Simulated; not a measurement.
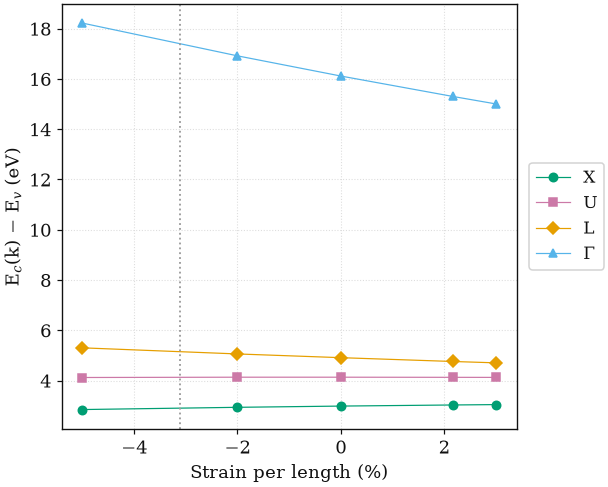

Lowest conduction level at each named k point, counted from the valence-band top at X. The names follow the standardised cell of this lattice; in reduced coordinates of the cell that was run, X is (0.5, 0, 0.5), U is (0.625, 0.25, 0.625) and L is (0.5, 0.5, 0.5). One run is left out (dotted line).

System: rocksalt LiH, space group Fm-3m (No. 225), 2 atoms in the primitive cell, relaxed with r2SCAN; unstrained, cubic a = 4.006 Å. All lengths are scaled by the strain listed; symmetry fixes the atoms. Points keep the names and reduced coordinates of the unstrained primitive cell. Level of theory: PBE, built-in PAW set, no spin polarisation, no spin-orbit coupling, 10×10×10 k mesh, 420 eV cutoff, Fermi-Dirac smearing of 0.02 eV.

| strain | X (eV) | U (eV) | L (eV) | Γ (eV) |
| --- | --- | --- | --- | --- |
| −5 % | 2.85 | 4.12 | 5.30 | 18.22 |
| −2 % | 2.94 | 4.13 | 5.06 | 16.92 |
| 0 % | 2.98 | 4.13 | 4.91 | 16.11 |
| +2.17 % | 3.03 | 4.13 | 4.76 | 15.30 |
| +3 % | 3.04 | 4.12 | 4.70 | 15.00 |

> Fill in the row for −3.11 %.

Fits through the other points give 2.90 eV at X (a straight line), 4.13 eV at U (a straight line), 5.15 eV at L (a straight line) and 17.39 eV at Γ (a parabola). The run itself gives 2.90, 4.13, 5.15 and 17.39 eV, within 0.01 eV of the estimates.

> How fast do the levels move with strain?

Straight lines through the points have slopes of +24 at X, 0 at U, −74 at L and −400 at Γ (meV for each 1 % of strain). The points bend away from straight lines by up to 0.06 eV, so these are means over the range.

LDA, GGA and most meta-GGA functionals understate gaps.

Time and hardware: 6 timed runs behind this (PBE single point; inputs of 2 atoms) took 0.31 to 0.35 s of wall time each (median 0.33 s), on 4 threads of Arm Neoverse V1 (where recorded). Launch command of the longest: `dft run input.yaml --threads 4 --pin off --max-ram 4608MiB --backend cpu --events-out ev --progress --plain --runs-dir out`. Some hosts were shared, so the times are rough. The program was a development build.
